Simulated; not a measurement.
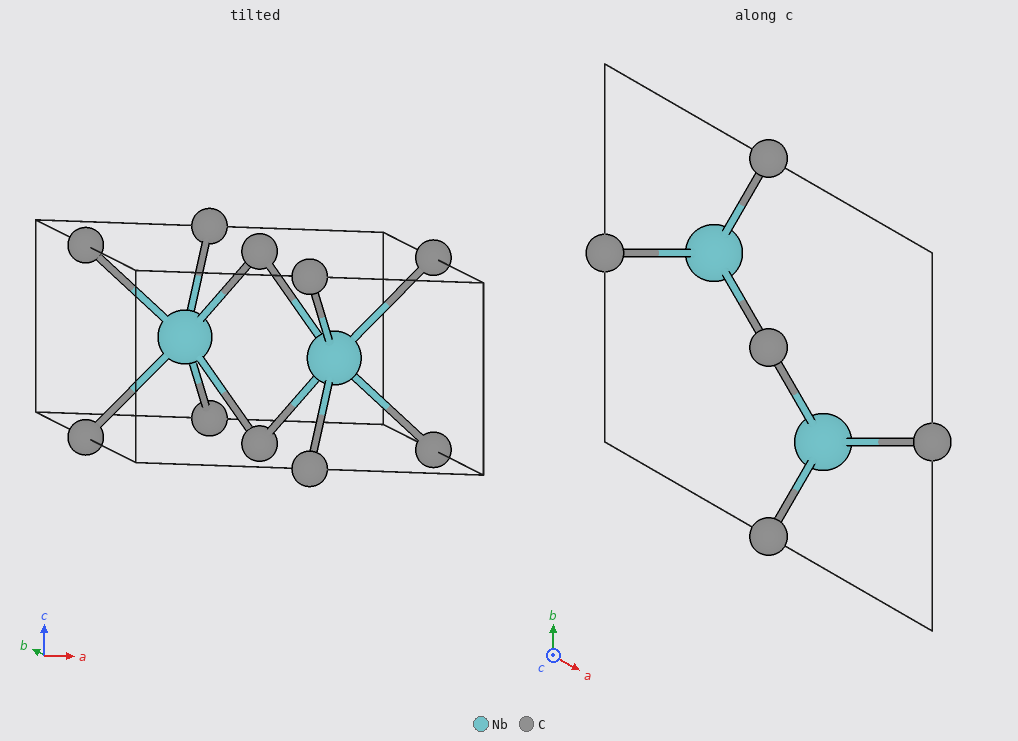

View slightly off an axis and along the c axis, drawn as a ball-and-stick model. The edges of the conventional unit cell are marked. Cell: a = 5.46 Å, b = 5.46 Å, c = 2.97 Å, α = 90.00°, β = 90.00°, γ = 120.00°.

Its origin is a random cell made by a generator, so it need not be a real form of the compound. Earlier steps of the study may have refined or changed the cell and positions. It went into a calculation with the program.

### Give a description of the structure.

Formula: Nb2C3. It belongs to space group P6/mmm (No. 191) and has a primitive hexagonal lattice. Content of the cell: 2 Nb, 3 C (Z = 1). Counting atoms within bonding range gives coordination numbers of Nb 8 and C 4. Some metal-metal contacts may not be counted.

Run with an electronic-structure code, DFT PBE, scalar-relativistic, plane waves, PAW and these settings: a kinetic-energy cutoff of 420 eV, k-point mesh 12×12×12, Gaussian smearing of 0.1 eV, no spin polarisation.

### Is it conducting or gapped at this level?

No gap: in this calculation bands cross the Fermi level.

### List the Bader charges.

Nb +1.88 e; C -1.25 e.

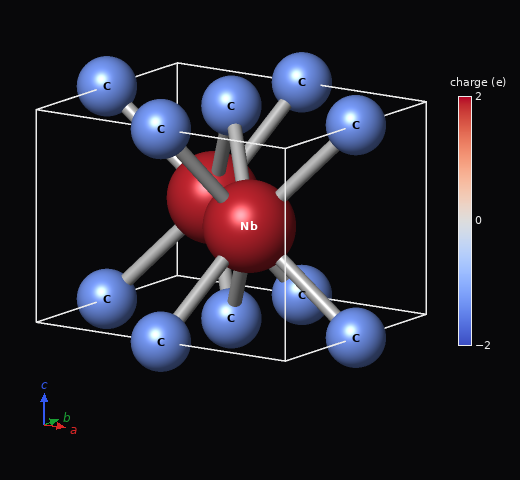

The atoms coloured by those charges. The run's cell of 5 atoms is drawn.

### Does this geometry sit at a stationary point of the energy?

Yes. All forces vanish to within 0.01 eV/Å. The pressure is 0.0 GPa, close to zero.

The PBE single point behind this (5 atoms in its input) needed 1.8 min on one thread of AMD EPYC (Zen 3), with a peak memory of 0.61 GiB. Launch command: `dft run input.yaml --threads 1 --pin off --max-ram 2560MiB --backend cpu --events-out ev --progress --plain --runs-dir out`. The host was shared, and the program was a development build.
